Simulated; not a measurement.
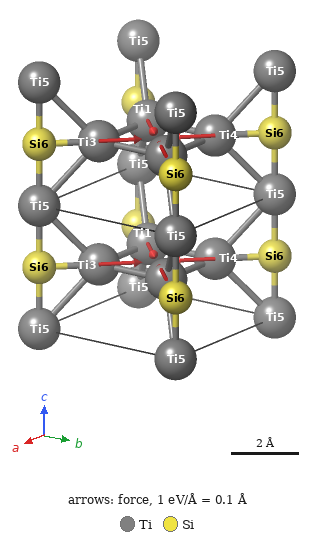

Starting geometry of a crystal of Ti₅Si (a generated structure, set up in P4/mmm) (coarse preliminary run) with the computed forces as red arrows. A ball-and-stick model of the cell of the calculation, repeated 1 × 1 × 2 with one cell outlined, seen from a free direction.

All numbers below come from DFT PBE, scalar-relativistic, plane waves, PAW. (plane-wave cutoff 420 eV; k-point mesh 4 × 4 × 4; occupations gaussian; smearing width 0.1 eV; no spin polarisation; cell and atoms relaxed; force threshold 0.04 eV/Å; at most 70 steps)

Q: What follows when this structure is relaxed?

A: It isn't relaxed: the largest force vector, on Ti atoms, is 13.24 eV/Å. The atoms end up moving mostly along the starting forces (cosine between the two patterns 1.00). The largest moves relative to the cell, 0.16 Å, are those of Ti atoms. Si stays in place. The volume changes by +64.1 %, with a = b 5.065 → 5.972 Å (+17.9 %), c 3.886 → 4.587 Å (+18.0 %). Among the contacts that change: Ti–Ti 2.568 → 3.261 Å, Ti–Ti 2.659 → 3.252 Å, Si–Ti 1.816 → 2.306 Å, Si–Ti 1.943 → 2.293 Å. The space group stays P4/mmm (No. 123). The energy falls by 13.456 eV per cell of the calculation in 6 accepted moves (8 points after the start). The largest force component goes from 9.4 to 0.036 eV/Å. Pressure: 81.23 GPa at the start and −0.18 GPa at the end. At 2 points the geometry stayed and the basis and grid were re-selected for the new cell (energy shift of 0.297 eV per cell of the calculation at most each time). Cost: 21 s on 1 thread of AMD EPYC 9R45 96-Core Processor (Zen 5), on a shared host, peak memory 0.51 GiB.

Limits of the set-up: the k-point mesh may be coarse for a cell with partly filled bands.
